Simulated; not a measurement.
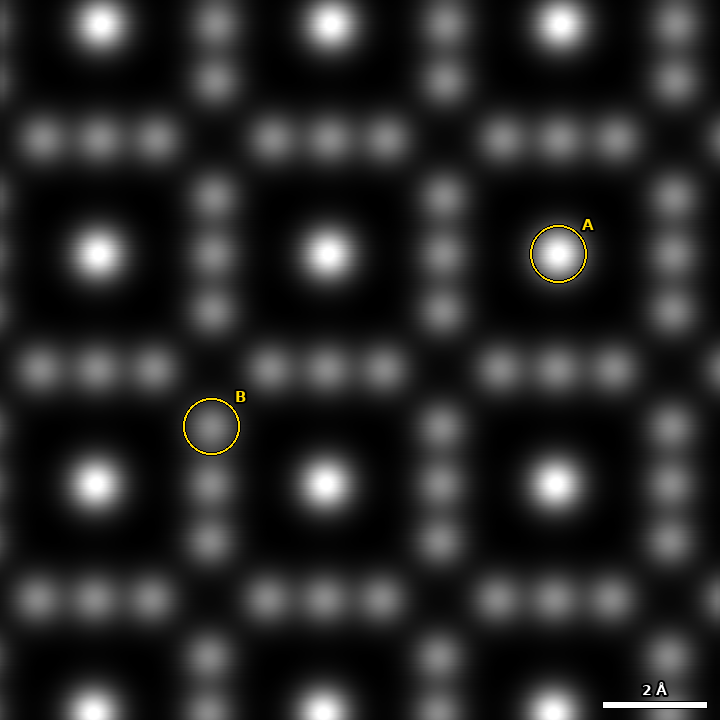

Integrated-DPC-like image of Cu (Pm-3n, No. 223) along [001]. Simulated as the projected potential of neutral atoms (B = 0.5 Å²) blurred by a 0.61 Å probe, the thin-sample limit of integrated differential phase contrast. A slight drift was added. Structure used: coordinates from a relaxation with DFT, LDA (PW92), plane waves (420 eV) with PAW, scalar-relativistic; the starting structure was generated, so it need not be a known form of this composition.

```cif
data_structure
_symmetry_space_group_name_H-M 'Pm-3n'
_symmetry_Int_Tables_number 223
_cell_length_a 4.4706
_cell_length_b 4.4706
_cell_length_c 4.4706
_cell_angle_alpha 90.000
_cell_angle_beta 90.000
_cell_angle_gamma 90.000
_cell_volume 89.35
loop_
_atom_site_label
_atom_site_type_symbol
_atom_site_symmetry_multiplicity
_atom_site_Wyckoff_symbol
_atom_site_fract_x
_atom_site_fract_y
_atom_site_fract_z
_atom_site_occupancy
Cu1 Cu 2 a 0.00000 0.00000 0.00000 1
Cu2 Cu 6 c 0.25000 0.00000 0.50000 1
```

Q: What lies under each ring?

A: Cu (2 Cu per 4.47 Å along the beam; the brightest kind). B: Cu (1 Cu per 4.47 Å along the beam; about 50 % of the brightest peak). Brightness is counted from the darkest point of the image.

The run behind this (8 atoms in its input) took 32 s (wall time) on 2 threads (processor not recorded). The program was a development build.
